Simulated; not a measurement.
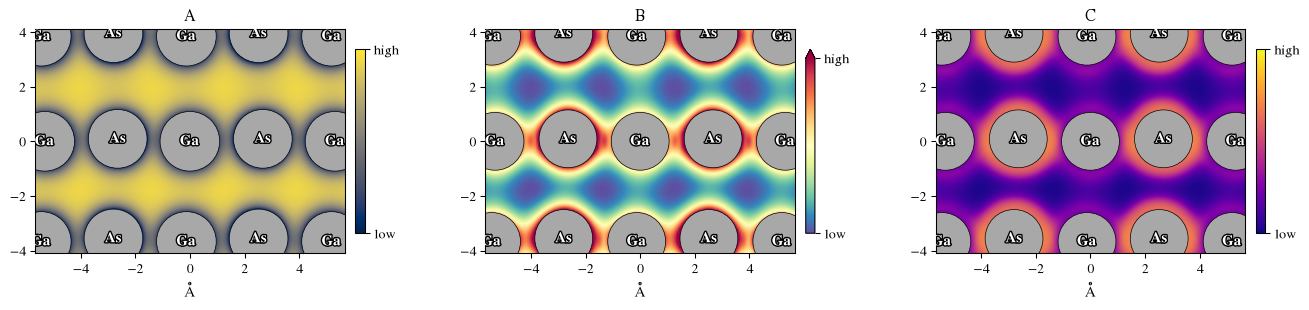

GaAs: 3 fields on the (110) plane of the conventional cell, with unlabelled colour scales. Grey discs cover the atomic cores.

Space group P2₁3; a cell that goes back to a database of computed crystals (as listed there, or changed since), not necessarily the ambient phase; started from the FeSi-198 prototype, which need not be the ambient phase.

These are results of DFT, r2SCAN+rVV10, plane waves, PAW, not measurements.

Question: The panels show electron localisation function, electrostatic potential energy of an electron and valence pseudo-density in some order. Assign them.

Answer: Panel A: electrostatic potential energy of an electron (low next to the atoms, rising into the space between them). Panel B: valence pseudo-density. Panel C: electron localisation function. From the grid: Ga–As (2.67 Å): ρ is about 0.34 e/Å³ halfway; the ELF is about 0.60 at the midpoint.

Cost: the r2SCAN+rVV10 relaxation behind this (8 atoms in its input) took 45 s on 4 threads of Arm Neoverse V1, with a peak memory of 0.92 GiB. The host was shared, so the time is rough. The program was a development build.
